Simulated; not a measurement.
Run report: Al, geometry relaxation (part 2 of 2)

Al (6 atoms in the cell); DFT PBE, scalar-relativistic, plane waves, PAW, no spin polarisation; cutoff 420 eV, 6×6×4 k-mesh, Gaussian smearing of 0.2 eV. The structure was made by a generator, so it may or may not be a known phase.

Geometry of the input (Å; fractional positions):
```
5.0793  -0.0837  -0.0430
-2.6121  4.2920  -0.0038
-0.0471  -0.0320  5.5597
Al 0.5171  0.5236  0.1974
Al 0.4610  0.4413  0.6677
Al 0.5133  1.0398  -0.0163
Al 0.5687  1.0686  0.4684
Al 0.9479  0.4574  0.3350
Al 0.9921  0.4693  0.8477
```

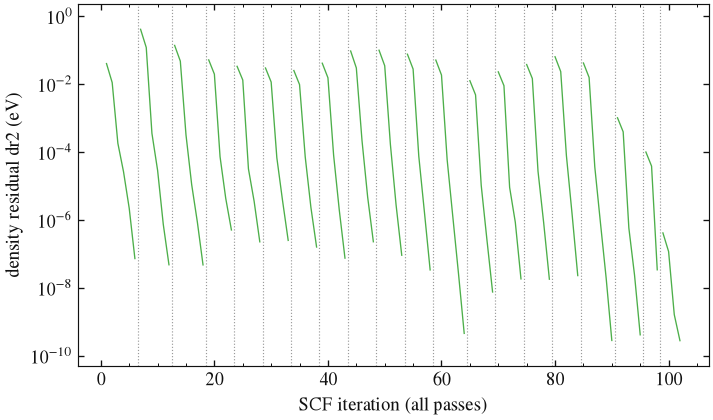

Convergence of the self-consistent field: density residual dr2 against the SCF iteration. The dotted lines part the SCF passes of the relaxation: geometry steps, rejected trials and re-solves on a re-selected basis. The 20 passes take 3 to 6 iterations each, 102 in all.

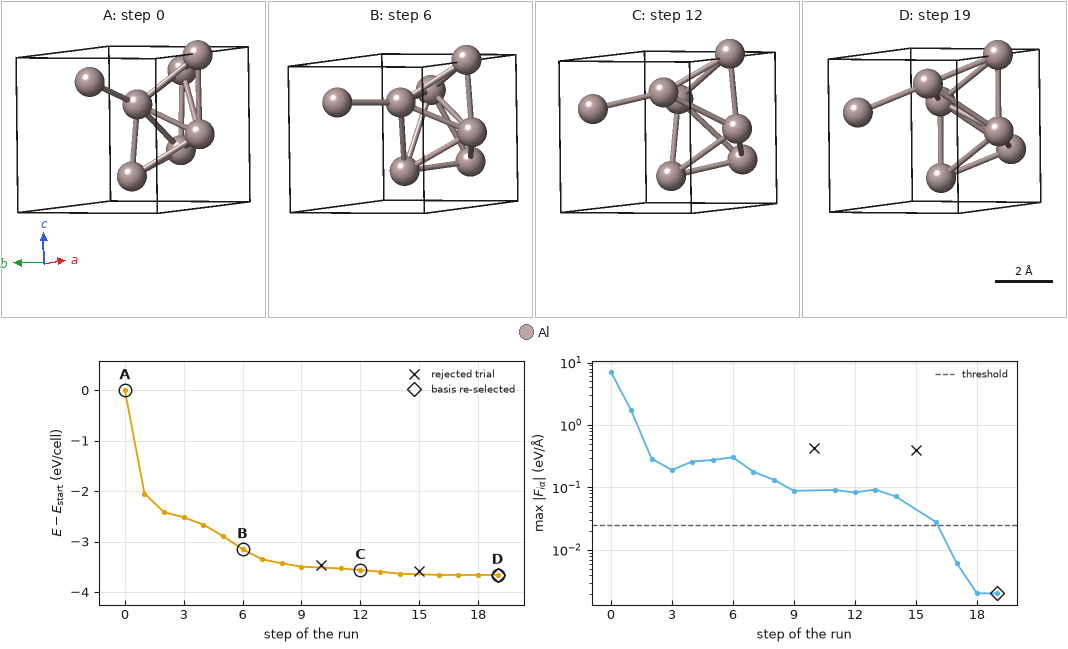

Frames of the relaxation (ball-and-stick view of the cell of the calculation, seen at an oblique angle) above the curves, on which the letters mark them (the first geometry is step 0 here and step 1 in the log).

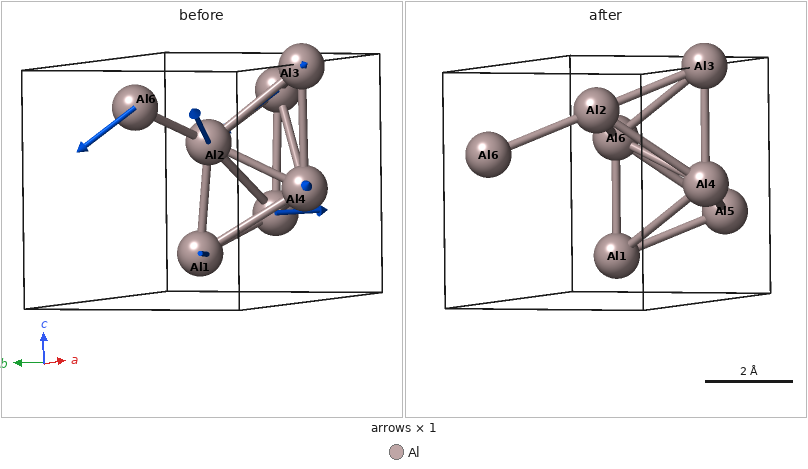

Before (left) and after (right) the relaxation, at one scale (ball-and-stick view of the cell of the calculation, seen at an oblique angle). The blue arrows give the displacements (without the part carried along by the change of the cell), at true length. The energy falls by 3.663 eV per cell of the calculation in 18 geometry steps. Largest force component: 7.1 eV/Å at the start, 0.002 eV/Å at the end. The pressure goes from 8.76 to −0.05 GPa. The line search rejected the trial steps at points 10, 15 (counted from 0) and went back. Al6 moves most relative to the cell: 1.74 Å. The volume changes by −15.6 %, with a 5.080 → 4.582 Å (−9.8 %), b 5.024 → 4.650 Å (−7.5 %), c 5.560 → 5.492 Å (−1.2 %), β 91.0° → 90.5°, γ 122.3° → 120.1°. Distances before and after: Al2–Al5 3.081 → 5.360 Å, Al4–Al6 4.992 → 2.815 Å, Al1–Al6 3.164 → 5.318 Å, Al1–Al2 2.644 → 4.536 Å. New near contacts form: Al1–Al3 (4.47 → 2.81 Å), Al1–Al6 (4.40 → 2.75 Å), Al2–Al3 (4.50 → 2.81 Å), Al2–Al5 (4.59 → 2.75 Å). Near contacts open: Al1–Al2 (2.64 → 4.54 Å), Al2–Al4 (2.48 → 3.24 Å), Al3–Al6 (2.37 → 3.26 Å), Al5–Al6 (2.72 → 4.52 Å). Among the angles that change: Al2–Al6–Al3 126.5° → 54.5°, Al2–Al6–Al5 66.1° → 124.7°, Al2–Al6–Al2 136.8° → 109.2°. The space group (tolerance 0.01 Å) goes from P1 (No. 1) to P-1 (No. 2). A last SCF at the same geometry on a re-selected plane-wave basis shifts the energy by +2.4 meV per cell of the calculation. (Atoms are counted from 1 in the order of the input.)

```
basis re-selected at this cell: Δ(F+E_penalty+E_count) = +2.390e-3 eV, ΔP = -0.046 GPa vs the last step (what re-selecting the basis moved, of the pressure what is left beyond the Pulay correction that the steps carried, after the strain that the cell walked since its last selection, with what the two solves' SCF thresholds leave and, on support functions, any second-order correction that the steps lacked; it is no measure of the basis error at this ecutwfc). The dense FFT grid was sized anew with the basis: this SCF ran on 32×32×40 points, the steps before it on 36×36×40, so part of this shift can come from that change (see relax.cell in the input reference). This SCF's stress stands 2.02e-1 GPa from its target on what of the cell is left free (relax.cell.stress_tol is 2.50e-1 GPa) and its largest allowed force component is 2.00e-3 eV/Å (relax.f_tol is 2.50e-2 eV/Å): within both
SCF converged after 4 iterations
Free energy (F): -3224.530255 eV
Harris-Foulkes:  -3224.530255 eV  (|F-HF|=5.00e-12)
Internal energy: -3224.487055 eV  (E = F + TS)
E sigma→0 (E₀):  -3224.508655 eV
Entropy (-TS):   -0.043200 eV (-7.200 meV/atom)
Fermi energy:    7.629060 eV
--- Per-component energies (eV) ---
  E_band       = 60.673392
  E_kinetic    = 134.172867
  E_local      = 57.360217  (includes V_loc(G=0)·N_el)
  E_nonlocal   = 62.694470
  E_hartree    = 0.391003
  E_xc         = -237.501603
  E_vxc        = -172.497504  (∫ρ·V_xc dr)
  E_paw        = -2803.839085  (= ΣΔE_a)
  E_vpaw       = -21.838648  (= ΣTr[D̂ρ^β])
  E_aug_tail   = -0.000012  (compensation charges beyond the density's cutoff)
  E_ewald      = -437.764913
  E_smearing   = -0.043200  (= −TS)
  E_closure    = -0.000000  (closes the sum)
  Σ components = -3224.530255   (vs F -3224.530255, Δ=0.00e0)
--- Forces (eV/Å), atoms counted from 1 ---
  atom   1  Al     0.00175010    -0.00008390     0.00026075
  atom   2  Al    -0.00107511    -0.00018297     0.00007278
  atom   3  Al     0.00156535    -0.00024460    -0.00045196
  atom   4  Al    -0.00132107     0.00011225    -0.00037330
  atom   5  Al     0.00108172     0.00013525    -0.00006505
  atom   6  Al    -0.00200100     0.00026395     0.00055673
  max |Σ_I F_I| component: 4.84e-8 eV/Å
--- Stress (GPa, compression-positive) ---
       -0.033917      -0.035758       0.044802
       -0.035758      -0.073999      -0.145514
        0.044802      -0.145514      -0.035637
  P = ⅓ Tr σ = -0.0479 GPa (-0.479 kbar)
--- Band table (eV; the first three rows and the last of 76) ---
  k-point 0: bands = ["-3.2584", "1.5661", "1.5670", "5.5064", "5.5066", "5.5767", "5.5768", "6.2103", "6.2104", "9.2630", "9.5479", "9.8423", "10.0838", "10.0846", "10.1570"]
  k-point 1: bands = ["-2.9519", "-0.5235", "4.1939", "5.7771", "5.8050", "5.8575", "5.8659", "6.4821", "6.5037", "8.0018", "8.0986", "8.1144", "8.1467", "8.6028", "8.9911"]
  k-point 2: bands = ["-2.0364", "-2.0363", "6.6135", "6.6165", "6.6570", "6.6571", "6.7115", "6.7116", "6.7198", "6.7223", "6.8734", "6.8736", "7.3435", "7.3441", "8.0785"]
  k-point 75: bands = ["0.2263", "0.2264", "0.2557", "0.2612", "4.5388", "4.5396", "4.8994", "4.8999", "9.5619", "9.5619", "9.6057", "9.6080", "12.3846", "12.3848", "12.9038"]
--- Relaxed structure (19 steps of the walk, 17 accepted, 1 SCFs on fresh bases) ---
  F+E_penalty+E_count = -3224.53025488 eV   max|allowed force component| = 2.001e-3 eV/Å   (the final SCF, on the basis selected at the relaxed cell)
  cell:  # Å, volume = 101.2528 Å³
    - [4.581699470261313, -0.022949598277706037, -0.022320463178606902]
    - [-2.30911198373377, 4.035627123259434, -0.0003140151809381637]
    - [-0.020545547584462528, -0.012806037680219325, 5.491952885916932]
  atoms:
    - { symbol: Al, position: [0.83292227660109, 0.6667153110521377, 0.16658263874634643] }
    - { symbol: Al, position: [0.16686812698946651, 0.3333574035490065, 0.8333313954291001] }
    - { symbol: Al, position: [0.4997634472556215, 1.000075125900158, 8.600956846796948e-5] }
    - { symbol: Al, position: [0.5002347773419877, 0.999933698372624, 0.5000876001894893] }
    - { symbol: Al, position: [1.1664660369201003, 0.3333115376974994, 0.33333161869995404] }
    - { symbol: Al, position: [0.8337453348917347, 0.6666069234285742, 0.6665807374666426] }
```

Trajectory as extended XYZ (Å, eV, eV/Å), 13 of the 20 frames kept, from step=1 to step=20
```
6
Lattice="5.0793 -0.0837 -0.0430 -2.6121 4.2920 -0.0038 -0.0471 -0.0320 5.5597" Properties=species:S:1:pos:R:3:forces:R:3 step=1 energy=-3220.86991 pressure_GPa=8.76
Al    1.2494    2.1975    1.0733   -1.3273   0.6501  -0.7306
Al    1.1570    1.8343    3.6908   -1.0294   0.9564   0.6590
Al   -0.1081    4.4202   -0.1164   -0.8998  -2.1181   0.2592
Al    0.0751    4.5238    2.5759   -2.6030  -7.1309   2.6159
Al    3.6042    1.8732    1.8200    4.6046   6.0321  -2.1527
Al    3.7734    1.9042    4.6687    1.2548   1.6103  -0.6508
6
Lattice="5.1361 0.0550 -0.0888 -2.5235 4.3280 -0.0038 -0.1005 -0.0659 5.4176" Properties=species:S:1:pos:R:3:forces:R:3 step=3 energy=-3223.28816 pressure_GPa=1.09
Al    1.4390    2.4345    0.9028    0.0176   0.0047  -0.0533
Al    1.0397    1.9066    3.5827   -0.0250   0.0753   0.0859
Al   -0.1817    4.3795   -0.0993   -0.1035  -0.1439   0.0355
Al    0.2480    4.3805    2.6099   -0.0662  -0.2905   0.1572
Al    3.9909    2.1743    1.7253    0.2268   0.2783  -0.1209
Al    3.6632    2.0920    4.4521   -0.0497   0.0761  -0.1044
6
Lattice="5.2174 0.0978 -0.0587 -2.5304 4.2605 -0.0054 -0.0682 -0.0477 5.4278" Properties=species:S:1:pos:R:3:forces:R:3 step=4 energy=-3223.38901 pressure_GPa=-0.27
Al    1.6468    2.4864    0.9769    0.0308   0.0360   0.1127
Al    0.9871    1.8865    3.6793   -0.0463  -0.0170   0.1717
Al   -0.1910    4.2793   -0.0569   -0.0121  -0.1321   0.0220
Al    0.2876    4.3457    2.6586   -0.0589   0.0099  -0.0009
Al    4.2431    2.1389    1.6644    0.0943  -0.0170  -0.1902
Al    3.6043    2.1771    4.3907   -0.0079   0.1202  -0.1154
6
Lattice="5.3144 0.0604 -0.0442 -2.6141 4.1157 0.0073 -0.0532 -0.0202 5.3404" Properties=species:S:1:pos:R:3:forces:R:3 step=6 energy=-3223.76015 pressure_GPa=-1.83
Al    1.8507    2.4812    1.1356    0.1318   0.1627   0.2436
Al    0.8276    1.7502    3.7953   -0.0959  -0.1847   0.2747
Al   -0.1205    4.1307    0.0207    0.0067  -0.0720  -0.0343
Al    0.1244    4.1572    2.6835   -0.0477   0.0830  -0.0490
Al    4.5117    1.7955    1.4412    0.0316  -0.2365  -0.2125
Al    3.4743    2.3392    4.1272   -0.0265   0.2475  -0.2225
6
Lattice="5.2856 0.0466 -0.0401 -2.6121 4.0394 0.0095 -0.0491 -0.0143 5.2539" Properties=species:S:1:pos:R:3:forces:R:3 step=7 energy=-3224.02158 pressure_GPa=-1.64
Al    1.9494    2.5096    1.1872    0.1494   0.1631   0.2254
Al    0.7101    1.6387    3.8107   -0.1155  -0.2529   0.2841
Al   -0.1273    4.0482    0.0436    0.0253   0.0166  -0.0051
Al    0.1036    4.0466    2.6688   -0.0201   0.1449  -0.0863
Al    4.5996    1.6558    1.3313   -0.0247  -0.3045  -0.2034
Al    3.3358    2.4096    3.9707   -0.0144   0.2328  -0.2148
6
Lattice="5.0335 0.0152 -0.0383 -2.5111 3.9192 0.0085 -0.0442 -0.0129 5.2817" Properties=species:S:1:pos:R:3:forces:R:3 step=9 energy=-3224.30060 pressure_GPa=0.59
Al    2.0825    2.5478    1.2507    0.0566  -0.0305  -0.0460
Al    0.4125    1.4007    3.9308   -0.0418  -0.0354  -0.0021
Al   -0.1264    3.9184    0.0705    0.0017   0.0617   0.0134
Al    0.0882    3.8887    2.7110    0.0856   0.1331  -0.0561
Al    4.6025    1.4206    1.2387   -0.0586  -0.0919   0.0437
Al    2.9200    2.5289    3.8833   -0.0434  -0.0370   0.0472
6
Lattice="4.6296 -0.0463 -0.1381 -2.3527 4.0541 0.0425 -0.1474 -0.0342 5.5451" Properties=species:S:1:pos:R:3:forces:R:3 step=11 energy=-3224.32690 pressure_GPa=0.54 accepted=F
Al    2.0974    2.6721    1.0170   -0.1592  -0.0332   0.1143
Al    0.0179    1.3303    4.2168    0.1263   0.1247   0.1735
Al   -0.2815    4.0017    0.1633    0.1817   0.0659  -0.0588
Al    0.1515    3.9740    2.9254   -0.4344   0.0111  -0.1169
Al    4.4071    1.3259    1.3143    0.1004  -0.0150   0.0537
Al    2.3466    2.6417    3.8436    0.1852  -0.1535  -0.1657
6
Lattice="4.7868 -0.0293 -0.1023 -2.4200 4.0184 0.0232 -0.1108 -0.0359 5.4405" Properties=species:S:1:pos:R:3:forces:R:3 step=12 energy=-3224.40269 pressure_GPa=-0.19
Al    2.1200    2.6373    1.0527   -0.0332   0.0177  -0.0178
Al    0.1387    1.3558    4.1685    0.0021   0.0062   0.0663
Al   -0.2168    3.9735    0.1086   -0.0027  -0.0060  -0.0039
Al    0.1043    3.9477    2.8230   -0.0362   0.0009  -0.0009
Al    4.5114    1.3496    1.3409    0.0485  -0.0215   0.0473
Al    2.5325    2.6025    3.7913    0.0216   0.0027  -0.0910
6
Lattice="4.6425 -0.0500 -0.0686 -2.3626 4.0855 -0.0224 -0.0728 -0.0731 5.4681" Properties=species:S:1:pos:R:3:forces:R:3 step=14 energy=-3224.46548 pressure_GPa=-0.30
Al    2.1277    2.6845    0.8796    0.0080  -0.0743  -0.0542
Al    0.0681    1.3283    4.3854   -0.0771  -0.0289   0.0208
Al   -0.1793    4.0214    0.0626    0.0923   0.0892  -0.0412
Al    0.0400    3.9834    2.7928   -0.0275   0.0926  -0.0109
Al    4.4795    1.3018    1.5751    0.0319  -0.0110   0.0753
Al    2.4018    2.6401    3.6104   -0.0275  -0.0676   0.0101
6
Lattice="4.5595 -0.0483 -0.0627 -2.3183 4.1028 -0.0316 -0.0655 -0.0811 5.4908" Properties=species:S:1:pos:R:3:forces:R:3 step=15 energy=-3224.50602 pressure_GPa=-0.34
Al    2.1739    2.6920    0.7803    0.0687  -0.0604   0.0178
Al   -0.0362    1.2999    4.5510   -0.0568  -0.0131  -0.0208
Al   -0.0921    4.0727    0.0049    0.0527   0.0578  -0.0360
Al   -0.0256    4.0288    2.7533   -0.0147   0.0321  -0.0464
Al    4.5027    1.2765    1.7389    0.0134   0.0272   0.0136
Al    2.2785    2.6449    3.5213   -0.0634  -0.0435   0.0719
6
Lattice="4.5939 -0.0166 -0.0210 -2.3101 4.0308 0.0041 -0.0192 -0.0062 5.4865" Properties=species:S:1:pos:R:3:forces:R:3 step=17 energy=-3224.53034 pressure_GPa=-0.05
Al    2.2594    2.6733    0.8810    0.0182   0.0014   0.0163
Al   -0.0088    1.3398    4.5682   -0.0138  -0.0128  -0.0069
Al   -0.0306    4.0252    0.0141    0.0212   0.0022  -0.0094
Al   -0.0069    4.0162    2.7592   -0.0092   0.0012  -0.0243
Al    4.5720    1.3207    1.8020    0.0115  -0.0017   0.0100
Al    2.3023    2.6661    3.6244   -0.0278   0.0097   0.0143
6
Lattice="4.5832 -0.0238 -0.0159 -2.3108 4.0342 -0.0162 -0.0138 -0.0293 5.4914" Properties=species:S:1:pos:R:3:forces:R:3 step=18 energy=-3224.53243 pressure_GPa=0.01
Al    2.2698    2.6654    0.8885    0.0062  -0.0014   0.0020
Al   -0.0151    1.3169    4.5678   -0.0034  -0.0008  -0.0004
Al   -0.0233    4.0231   -0.0212    0.0045   0.0004  -0.0016
Al   -0.0220    4.0067    2.7248   -0.0044   0.0007  -0.0037
Al    4.5694    1.3066    1.8060    0.0032   0.0013   0.0010
Al    2.2762    2.6496    3.6342   -0.0061  -0.0002   0.0027
6
Lattice="4.5817 -0.0230 -0.0223 -2.3091 4.0356 -0.0003 -0.0205 -0.0128 5.4920" Properties=species:S:1:pos:R:3:forces:R:3 step=20 energy=-3224.53026 pressure_GPa=-0.05
Al    2.2733    2.6694    0.8961    0.0018  -0.0001   0.0003
Al   -0.0223    1.3308    4.5728   -0.0011  -0.0002   0.0001
Al   -0.0195    4.0245   -0.0110    0.0016  -0.0002  -0.0005
Al   -0.0273    4.0175    2.7350   -0.0013   0.0001  -0.0004
Al    4.5679    1.3141    1.8045    0.0011   0.0001  -0.0001
Al    2.2670    2.6625    3.6420   -0.0020   0.0003   0.0006
```

Summary

- outcome: converged
- space group (tolerance 0.01 Å): P1 (1) → P-1 (2)
- electrons treated: 18
- free energy: −3224.5303 eV
- Fermi energy: 7.629 eV
- gap on the k-point mesh: none (metallic)
- pressure: −0.05 GPa
- final volume: 101.25 Å³
- largest force (length of the vector) at the end: 0.002 eV/Å
- final cell: a = 4.582 Å, b = 4.650 Å, c = 5.492 Å, α = 90.01°, β = 90.49°, γ = 120.06°
- hardware: 1 thread of Arm Neoverse V2, 128 GiB of memory available, shared host
- wall time: 4.5 min
- peak memory: 0.41 GiB
